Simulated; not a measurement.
## Electronic structure of Nb5N in real space

Input

```
crystal:
  lattice:
    - [-1.6208639731, 1.6208639731, 9.1240074766]
    - [1.6208639731, -1.6208639731, 9.1240074766]
    - [1.6208639731, 1.6208639731, -9.1240074766]
  atoms:
    - { symbol: Nb, position: [0.8867808191, 0.8867808191, 0.0] }
    - { symbol: Nb, position: [0.1132191809, 0.1132191809, 0.0] }
    - { symbol: Nb, position: [0.5, 0.5, 0.0] }
    - { symbol: Nb, position: [0.295486134, 0.295486134, 0.0] }
    - { symbol: Nb, position: [0.704513866, 0.704513866, 0.0] }
    - { symbol: "N", position: [0.0, 0.0, 0.0] }
basis:
  ecutwfc: 500
kpoints:
  mp_grid: { grid: [14, 14, 14] }
  band_path:
    path:
      - [[0.0, 0.0, 0.0], [0.0, 0.0, 0.5], [0.25, 0.25, 0.25], [0.0, 0.5, 0.0], [0.0, 0.0, 0.0], [0.5, 0.5, -0.5], [0.25788973, 0.74211027, -0.25788973]]
      - [[-0.25788973, 0.25788973, 0.25788973], [0.0, 0.0, 0.0]]
      - [[0.0, 0.0, 0.5], [-0.01577945, 0.01577945, 0.5]]
      - [[0.5, 0.5, -0.01577945], [0.5, 0.5, -0.5]]
    npoints: 14
hamiltonian:
  xc: r2scan
scf:
  occupations: { method: gaussian, width: 0.1 }
  n_extra_bands: 15
output:
  forces: true
  stress: true
  eigenvalues: true
  populations: true
  dos: { projected: true, de: 0.02, nscf_kmesh: { grid: [17, 17, 17] } }
  bader: true
  write_density: true
  write_potential: true
  elf: true
  volumetric_format: npy
```

Run with:

```sh
dft run input.yaml --threads 1 --pin off --max-ram 2560MiB --backend cpu --events-out ev --progress --plain --runs-dir out
```

Below, planes, directions and counts refer to the conventional cell (a = 3.24 Å, b = 3.24 Å, c = 18.25 Å, α = 90.00°, β = 90.00°, γ = 90.00°).

Space group I4/mmm; a generated structure, not necessarily the stable one.

These are results of DFT r2SCAN, scalar-relativistic, plane waves, PAW, not measurements.

The density is the valence pseudo-density of a PAW calculation; it isn't the true density close to the nuclei.

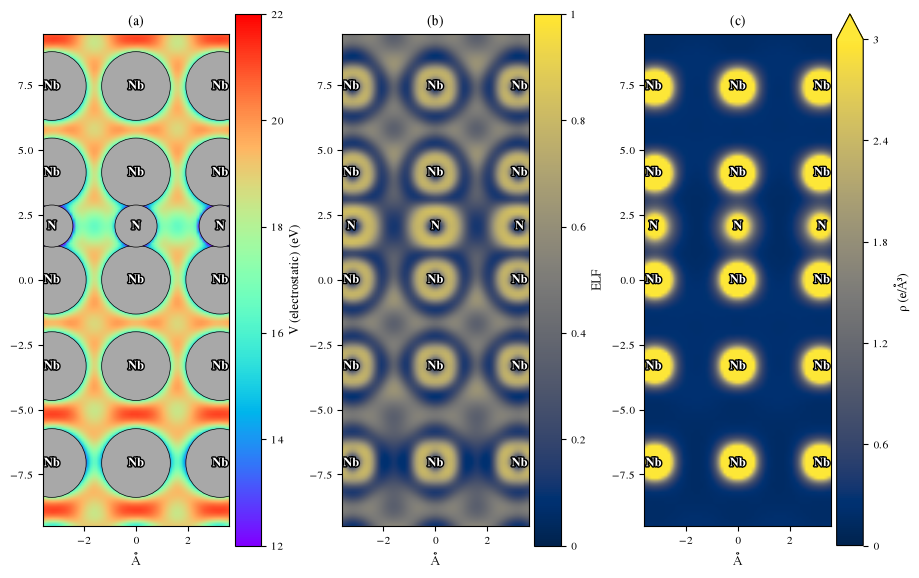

Figure 1. (a) electrostatic potential (local pseudopotential plus Hartree) felt by an electron; (b) electron localisation function; (c) valence charge density (pseudo) on the (100) plane of the conventional cell. Grey discs cover the atomic cores in the potential map.

Q: What do the fields say about this system?

A:
- The section cuts through Nb and N sites.
- Nb–N (2.07 Å): ρ is about 0.76 e/Å³ halfway; the ELF peaks at about 0.85 in the valence shell of N, 0.6 Å from its nucleus, and drops to about 0.20 between the two atoms: no localised pair shows between them.
- Between the atoms the lowest density in this plane is 0.16 e/Å³.
- The features right at Nb lie inside the PAW spheres, where the map follows smoothed inner orbitals and isn't to be read closely.
- Outside the cores the potential energy rises away from the atoms and is highest about 1.9 Å from the nearest atoms; its zero is arbitrary.

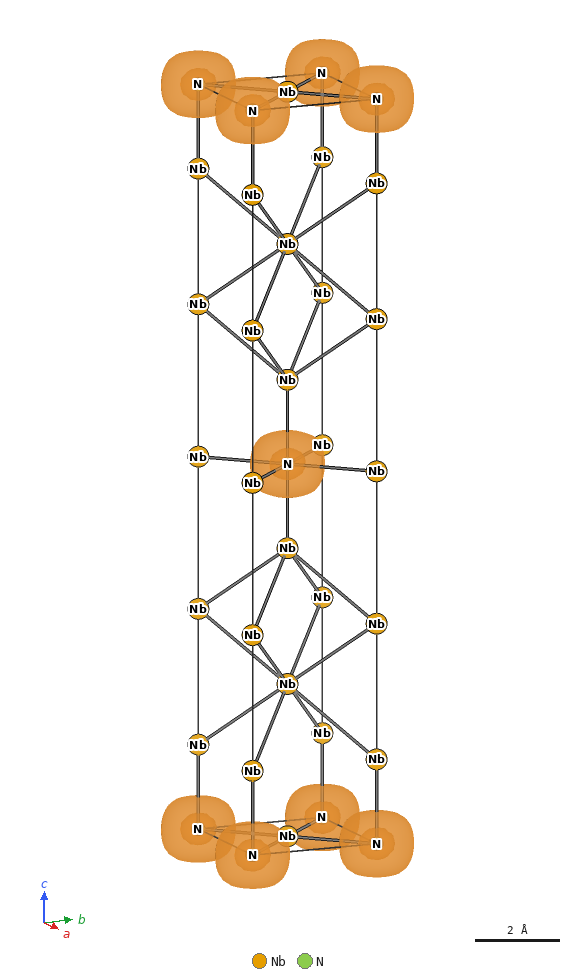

Figure 2. Isosurface of the electron localisation function at 0.65 (orange), seen slightly off an axis. Core shells and regions of very low density are left out. Sticks mark near contacts.

Q: Where are the electrons localised?

A: At this value the surface marks out two regions wrapped around N (the valence shell of each), counted in one cell of 12 atoms. Regions shared between cells count once. Along the contacts the grid gives the following. Nb–Nb (2.83 Å): the ELF is about 0.25 at the midpoint; no shared electron pair shows on this line.

Q: What Bader charges does the calculation give?

A: Electrons move from Nb towards N. Bader charges: Nb −0.02 to +1.05 and N −1.81 e.

Q: Metal or insulator at this level of theory?

A: It has no gap at the Fermi level in this calculation; for some compounds with open d or f shells that is a failure of the functional, or of the magnetic order tried, and not a property.

A run of the r2SCAN single point behind this (6 atoms in its input) took 6.9 min of wall time on one thread of Arm Neoverse V1, with a peak memory of 1.8 GiB. The host was shared, and the program was a development build.
